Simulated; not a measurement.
## ZrS: a changed input and its effect

System: ZrS (2 atoms in the cell).
Method of run 1: DFT PBE, scalar-relativistic, plane waves, PAW, no spin polarisation.

The structure was made by a generator, so it may or may not be a known phase. Text and figures count atoms from 1; the logs count them from 0 in places.

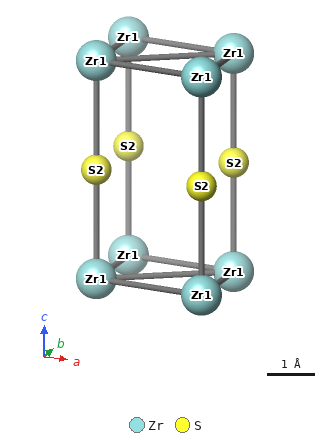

The structure (ball-and-stick view of the cell of the calculation, seen slightly off an axis; atoms are numbered from 1 in the order of the input). An atom can appear more than once, as a periodic image. Near neighbours in the periodic cell (some may lie outside the picture): Zr has 2 S at 2.38 Å and 6 Zr at 3.09 Å; S has 2 Zr at 2.38 Å.

## Input, run 1
```yaml
crystal:
  lattice:
    - [3.08961783, 0.0, 0.0]
    - [-1.54480891, 2.67568753, 0.0]
    - [0.0, 0.0, 4.75934519]
  atoms:
    - { symbol: Zr, position: [0.0, 0.0, 0.0] }
    - { symbol: S, position: [0.0, 0.0, 0.5] }
basis:
  ecutwfc: 420
kpoints:
  mp_grid: { grid: [6, 6, 4] }
hamiltonian:
  xc: pbe
scf:
  occupations: { method: gaussian, width: 0.1 }
  lower_state_search: "off"
output:
  forces: true
  stress: true
  eigenvalues: true
```

Command:
```bash
dft run input.yaml --threads 1 --pin off --max-ram 2560MiB --backend cpu --events-out ev --progress --plain --runs-dir out
```

Hardware: 1 thread of Arm Neoverse V2, 128 GiB of memory available, shared host.

## Output, shortened to warnings, some set-up lines, iterations and results (run 1)
```
Basis set: ecut = 420 eV, 759 PW (Γ), exchange–correlation on 48×48×64 points (8 copies of the dense FFT grid, shifted against one another)
Symmetry: 24 space group operations
k-points: 21 of 144
Initial density: superposition of atomic densities (neutral atoms: chi_scale 0, normalization atom), corrected by the library's trained network
[...]
SCF iter   1: F=—  HF=-5085.964331 eV  |F-HF|=—  |Δ(HF+E_count)|=         —  Δρ=1.29e-2  dr2=1.89e-1  ethr=1.77e-3  ⟨swp⟩=5.2  Hψ=1540  notcnv=0
SCF iter   2: F=—  HF=-5085.940001 eV  |F-HF|=—  |Δ(HF+E_count)|=   2.43e-2  Δρ=2.84e-3  dr2=6.53e-3  ethr=1.05e-3  ⟨swp⟩=1.0  Hψ=443  notcnv=0
SCF iter   3: F=—  HF=-5085.939598 eV  |F-HF|=—  |Δ(HF+E_count)|=   4.03e-4  Δρ=8.38e-4  dr2=2.46e-4  ethr=3.63e-5  ⟨swp⟩=1.0  Hψ=270  notcnv=0
SCF iter   4: F=—  HF=-5085.939660 eV  |F-HF|=—  |Δ(HF+E_count)|=   6.16e-5  Δρ=1.95e-4  dr2=2.94e-5  ethr=1.37e-6  ⟨swp⟩=2.7  Hψ=400  notcnv=0
SCF iter   5: F=—  HF=-5085.939750 eV  |F-HF|=—  |Δ(HF+E_count)|=   8.99e-5  Δρ=2.45e-5  dr2=1.01e-7  ethr=1.63e-7  ⟨swp⟩=1.4  Hψ=294  notcnv=0
SCF iter   6: F=-5085.939750 eV  HF=-5085.939750 eV  |F-HF|=1.48e-9  |Δ(HF+E_count)|=   6.55e-8  Δρ=4.74e-6  dr2=4.93e-9  ethr=5.56e-10  ⟨swp⟩=5.3  Hψ=1145  notcnv=0
SCF 1 converged in 6 iterations: F = -5085.939750 eV  dr2 = 4.93e-9
SCF converged after 6 iterations
Free energy (F): -5085.939750 eV
Harris-Foulkes:  -5085.939750 eV  (|F-HF|=1.48e-9)
Internal energy: -5085.926961 eV  (E = F + TS)
E sigma→0 (E₀):  -5085.933355 eV
Entropy (-TS):   -0.012789 eV (-6.395 meV/atom)
Fermi energy:    11.541925 eV
--- Per-component energies (eV) ---
  E_band       = -94.118163
  E_kinetic    = 444.759368
  E_local      = -802.242676  (includes V_loc(G=0)·N_el)
  E_nonlocal   = 109.847448
  E_hartree    = 259.723399
  E_xc         = -260.070217
  E_vxc        = -280.160420  (∫ρ·V_xc dr)
  E_paw        = -3554.694252  (= ΣΔE_a)
  E_vpaw       = -85.769550  (= ΣTr[D̂ρ^β])
  E_aug_tail   = 0.000026  (compensation charges beyond the density's cutoff)
  E_ewald      = -1283.250056
  E_smearing   = -0.012789  (= −TS)
  E_closure    = 0.000000  (closes the sum)
  Σ components = -5085.939750   (vs F -5085.939750, Δ=0.00e0)
--- Forces (eV/Å), atoms counted from 1 ---
  atom   1  Zr     0.00000000     0.00000000     0.00000000
  atom   2  S     -0.00000000    -0.00000000     0.00000000
  max |Σ_I F_I| component: 1.54e-32 eV/Å
--- Stress (GPa, compression-positive) ---
       12.632935       0.000000      -0.000000
        0.000000      12.632935      -0.000000
       -0.000000      -0.000000      18.762797
  P = ⅓ Tr σ = 14.6762 GPa (146.762 kbar)
```

For run 2 the input was changed thus:
```diff
-    - [3.08961783, 0.0, 0.0]
-    - [-1.54480891, 2.67568753, 0.0]
-    - [0.0, 0.0, 4.75934519]
+    - [3.4863279718, 0.0, 0.0]
+    - [-1.7431639859, 3.0192485895, 0.0]
+    - [0.0, 0.0, 4.8135212145]
-    - { symbol: Zr, position: [0.0, 0.0, 0.0] }
+    - { symbol: Zr, position: [0.0, 0.0, 0.0], spin: 1.0 }
+  populations: true
+magnetization:
+  spin_polarized: true
```

How does run 2 compare with run 1?

With the same functional and potentials, run 2 lies 201.7 meV per atom lower. The pressure goes from 14.68 to 0.00 GPa. The volume per atom goes from 19.67 to 25.33 Å³. With spin allowed, the absolute moment of the cell comes to 0.00 μB. The SCF takes 16 iterations against 6. The plane waves at Γ go from 759 to 983. The two runs start from different initial densities, which also moves the count.

## Output, shortened to warnings, some set-up lines, iterations and results (run 2)
```
WARN: the starting moments were not kept: the SCF closed with an absolute magnetisation of 1.7e-5 μB, where they sum to 1 μB in size (1 site). That is at most 0.1 of that sum. Measured as dr2_m measures the in/out step, that magnetisation stands 2.8e-11 eV from none, at or under the dr2_threshold of 1.0e-7 eV: it is no larger than a step whose dr2_m would equal this threshold. The system may hold …
Basis set: ecut = 420 eV, 983 PW (Γ), exchange–correlation on 48×48×72 points (8 copies of the dense FFT grid, shifted against one another)
Symmetry: 24 space group operations
k-points: 21 of 144
Initial density: superposition of atomic densities (chi_scale 0.1, normalization cell, long waves kept (reshape's long-wave potential 0.01 eV rms))
[...]
SCF iter   1: F=—  HF=-5086.841030 eV  |F-HF|=—  |Δ(HF+E_count)|=         —  Δρ=4.25e-2 (↑2.77e-2 ↓4.25e-2)  dr2=5.01e0  dr2_m=1.69e-1  M=0.607 μB ∫|m|=0.614 μB  β_m=0.30  …
SCF iter   2: F=—  HF=-5086.377202 eV  |F-HF|=—  |Δ(HF+E_count)|=   4.64e-1  Δρ=2.29e-2 (↑1.74e-2 ↓2.29e-2)  dr2=5.01e-1  dr2_m=1.24e-1  M=0.361 μB ∫|m|=0.406 μB  β_m=0.30  …
SCF iter   3: F=—  HF=-5086.320756 eV  |F-HF|=—  |Δ(HF+E_count)|=   5.64e-2  Δρ=1.51e-2 (↑1.30e-2 ↓1.51e-2)  dr2=1.33e-1  dr2_m=7.30e-2  M=0.285 μB ∫|m|=0.343 μB  β_m=0.30  …
SCF iter   4: F=—  HF=-5086.313988 eV  |F-HF|=—  |Δ(HF+E_count)|=   6.77e-3  Δρ=1.07e-2 (↑1.07e-2 ↓9.48e-3)  dr2=8.40e-3  dr2_m=4.55e-2  M=0.210 μB ∫|m|=0.266 μB  β_m=0.30  …
SCF iter   5: F=—  HF=-5086.324772 eV  |F-HF|=—  |Δ(HF+E_count)|=   1.08e-2  Δρ=7.49e-3 (↑7.49e-3 ↓7.40e-3)  dr2=1.01e-3  dr2_m=2.55e-2  M=0.179 μB ∫|m|=0.235 μB  β_m=0.30  …
[... 7 lines ...]
SCF iter  13: F=—  HF=-5086.343102 eV  |F-HF|=—  |Δ(HF+E_count)|=   4.28e-7  Δρ=1.47e-5 (↑1.40e-5 ↓1.47e-5)  dr2=1.44e-7  dr2_m=7.39e-8  M=-0.001 μB ∫|m|=0.001 μB  β_m=0.91  …
SCF iter  14: F=-5086.343102 eV  HF=-5086.343102 eV  |F-HF|=1.20e-8  |Δ(HF+E_count)|=   1.94e-7  Δρ=5.16e-6 (↑5.16e-6 ↓4.43e-6)  dr2=5.18e-9  dr2_m=9.41e-9  M=-0.000 μB …
SCF iter  15: F=-5086.343102 eV  HF=-5086.343102 eV  |F-HF|=1.88e-10  |Δ(HF+E_count)|=   2.91e-8  Δρ=7.07e-7 (↑4.58e-7 ↓7.07e-7)  dr2=4.87e-10  dr2_m=7.44e-11  M=-0.000 μB …
SCF iter  16: F=-5086.343102 eV  HF=-5086.343102 eV  |F-HF|=2.73e-12  |Δ(HF+E_count)|=  1.30e-10  Δρ=1.84e-7 (↑1.36e-7 ↓1.84e-7)  dr2=2.36e-11  dr2_m=7.10e-12  M=-0.000 μB …
SCF 1 converged in 16 iterations: F = -5086.343102 eV  dr2 = 2.36e-11
SCF converged after 16 iterations
Magnetization: -0.0000 μB (9.0000 up, 9.0000 down)
Absolute magnetization: 0.0000 μB (∫|ρ↑−ρ↓|, with the PAW one-centre terms)
Spin contamination: 0.0000 ħ² per cell (⟨S²⟩ above its minimum at these occupations)
Per-site moments (μB) at R_I (Å): [(-5.492724294092535e-6, 0.9927887504906251), (2.191119030109267e-6, 0.9927887504906251)]
Free energy (F): -5086.343102 eV
Harris-Foulkes:  -5086.343102 eV  (|F-HF|=2.73e-12)
Internal energy: -5086.332880 eV  (E = F + TS)
E sigma→0 (E₀):  -5086.337991 eV
Entropy (-TS):   -0.010222 eV (-5.111 meV/atom)
Fermi energy:    7.984829 eV
--- Per-component energies (eV) ---
  E_band       = -158.709557
  E_kinetic    = 437.408966
  E_local      = -959.812295  (includes V_loc(G=0)·N_el)
  E_nonlocal   = 108.730824
  E_hartree    = 308.176907
  E_xc         = -257.224224
  E_vxc        = -276.237400  (∫ρ·V_xc dr)
  E_paw        = -3554.205669  (= ΣΔE_a)
  E_vpaw       = -85.153434  (= ΣTr[D̂ρ^β])
  E_aug_tail   = 0.000026  (compensation charges beyond the density's cutoff)
  E_ewald      = -1169.407416
  E_smearing   = -0.010222  (= −TS)
  E_closure    = 0.000000  (closes the sum)
  Σ components = -5086.343102   (vs F -5086.343102, Δ=0.00e0)
--- Forces (eV/Å), atoms counted from 1 ---
  atom   1  Zr    -0.00000000    -0.00000000     0.00000000
  atom   2  S      0.00000000    -0.00000000     0.00000000
  max |Σ_I F_I| component: 1.34e-32 eV/Å
--- Stress (GPa, compression-positive) ---
        0.062725       0.000000       0.000000
        0.000000       0.062725       0.000000
        0.000000       0.000000      -0.134728
  P = ⅓ Tr σ = -0.0031 GPa (-0.031 kbar)
--- Löwdin populations: 2 sites ---
  site symbol       q [e]    m [muB]
     0     Zr     11.6368    -0.0000
     1      S      6.2908     0.0000
  spilling = 0.004022 (of n_electrons = 18.000000)
```

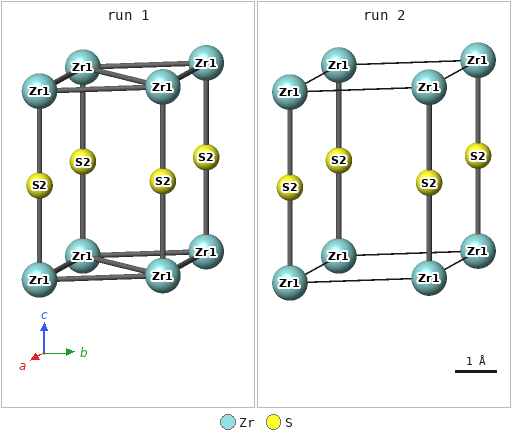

The two input geometries at one scale (ball-and-stick view of the cell of the calculation, seen slightly off an axis). The atoms keep their places relative to the cell (all moves are under 0.005 Å). The volume changes by +28.8 %, with a = b 3.090 → 3.486 Å (+12.8 %), c 4.759 → 4.814 Å (+1.1 %). Among the contacts that change: Zr1–Zr1 3.090 → 3.486 Å, Zr1–S2 2.380 → 2.407 Å.

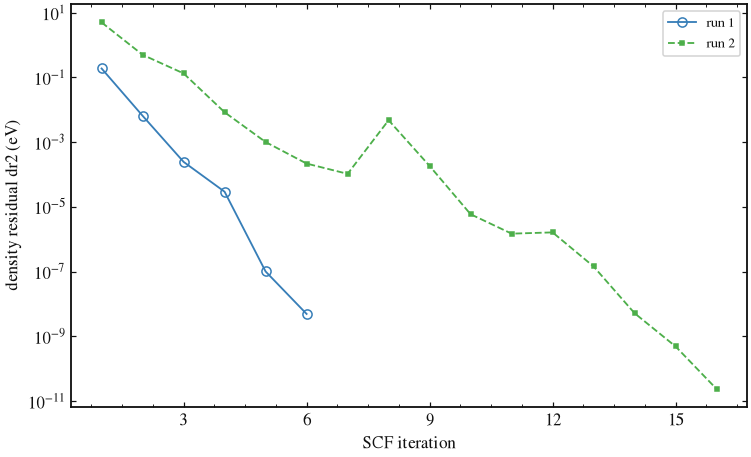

Convergence of the two runs: density residual dr2 against the SCF iteration. Run 1 takes 6 iterations in all, and run 2 takes 16.

## The two runs side by side

| quantity | run 1 | run 2 |
| --- | --- | --- |
| outcome | converged | converged |
| free energy per atom (eV) | −2542.9699 | −2543.1716 |
| energy per atom, smearing taken to zero (eV) | −2542.9667 | −2543.1690 |
| gap on the mesh (eV) | 0.00 | 0.00 |
| pressure (GPa) | 14.68 | 0.00 |
| volume per atom (Å³) | 19.67 | 25.33 |
| largest force (eV/Å) | 0.000 | 0.000 |
| SCF iterations | 6 | 16 |
| irreducible k-points | 21 | 21 |
| plane waves at Γ | 759 | 983 |
| net moment of the cell (μB) | – | 0.00 |
| absolute moment of the cell (μB) | – | 0.00 |
| wall time (shared host) | 0.93 s | 3.5 s |

For run 1: The cell is under a pressure of 14.7 GPa at this level, so it is not at its equilibrium volume. For run 2: Warnings: some starting moments were not kept.
